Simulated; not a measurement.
**TaN: density, localisation and related maps**

Input file:

```
crystal:
  lattice:
    - [3.66304048, 0.0, 0.0]
    - [0.0, 3.66304048, 0.0]
    - [0.0, 0.0, 4.56049398]
  atoms:
    - { symbol: Ta, position: [0.0, 0.5, 0.0] }
    - { symbol: Ta, position: [0.5, 0.0, 0.5] }
    - { symbol: "N", position: [0.0, 0.0, 0.25] }
    - { symbol: "N", position: [0.0, 0.0, 0.75] }
hamiltonian:
  xc: pbe
  pseudopotentials: { kind: paw, source: jth }
kpoints:
  mp_grid: { grid: [7, 7, 6] }
scf:
  occupations: { method: fermi_dirac, width: 0.05 }
output:
  forces: true
  stress: true
  eigenvalues: true
  write_density: true
  write_potential: true
  elf: true
  volumetric_format: npy
```

Launched as:

```sh
dft run input.yaml --threads 2 --pin off --max-ram 5632MiB --backend cpu --events-out ev --progress --plain --runs-dir out
```

Below, planes, directions and counts refer to the conventional cell (a = 3.66 Å, b = 3.66 Å, c = 4.56 Å, α = 90.00°, β = 90.00°, γ = 90.00°).

Space group P4₂/mmc; a generated structure, not necessarily the stable one; built by placing these elements on a known structure type; computed pressure about −20 GPa in this cell.

Level of theory: Kohn-Sham DFT of a periodic cell, PBE, JTH PAW.

Core electrons are frozen (PAW), and the valence fields are smoothed inside the atomic spheres.

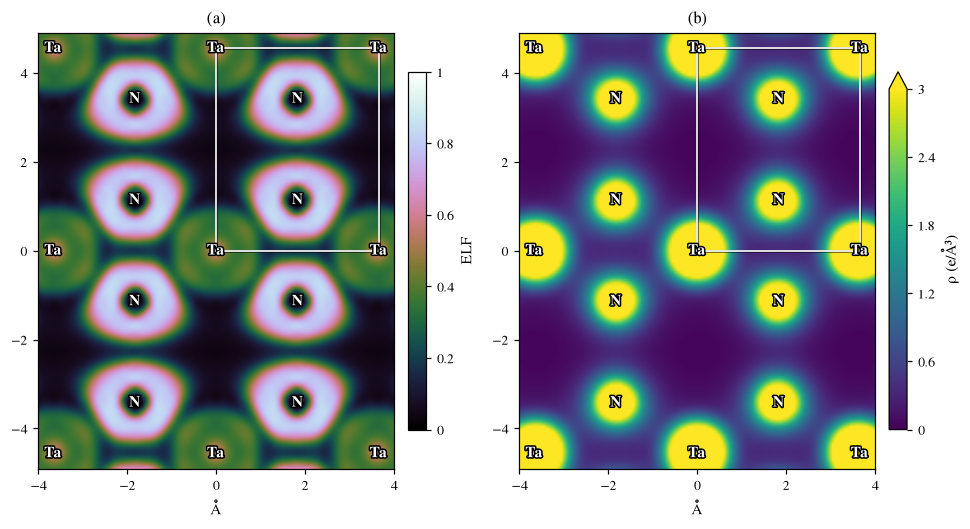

Figure 1. (a) electron localisation function; (b) valence charge density (pseudo) on the (100) plane of the conventional cell.

> Interpret the plot.

The section cuts through Ta and N sites.
Ta–N (2.16 Å): the density is about 0.65 e/Å³ at the midpoint; the ELF peaks at about 0.85 in the valence shell of N, 0.6 Å from its nucleus, and drops to about 0.30 between the two atoms.
Between the atoms the lowest density in this plane is 0.04 e/Å³.
The features right at Ta lie inside the PAW spheres, where the map follows smoothed inner orbitals and isn't to be read closely.

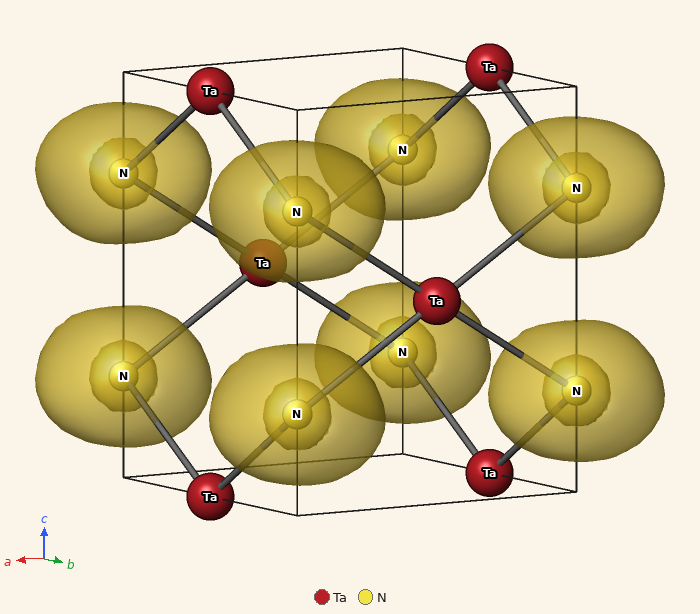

Figure 2. Isosurface of the ELF at 0.65 (yellow), seen at an oblique angle. Only the valence region is drawn (cores and ρ < 0.01 e/Å³ removed). Sticks mark near contacts.

> Where are the electrons localised?

At this value the surface marks out two regions wrapped around N (the valence shell of each), counted in one cell of 4 atoms. Regions shared between cells count once.

> Does the calculation give a band gap?

It has no gap at the Fermi level in this calculation; for some compounds with open d or f shells that is a failure of the functional, or of the magnetic order tried, and not a property.

Timing: the PBE single point behind this (4 atoms in its input) took 8.2 s (wall time) on 2 threads of Arm Neoverse V2, with a peak memory of 0.59 GiB. The host was shared, so the time is rough. The program was a development build.
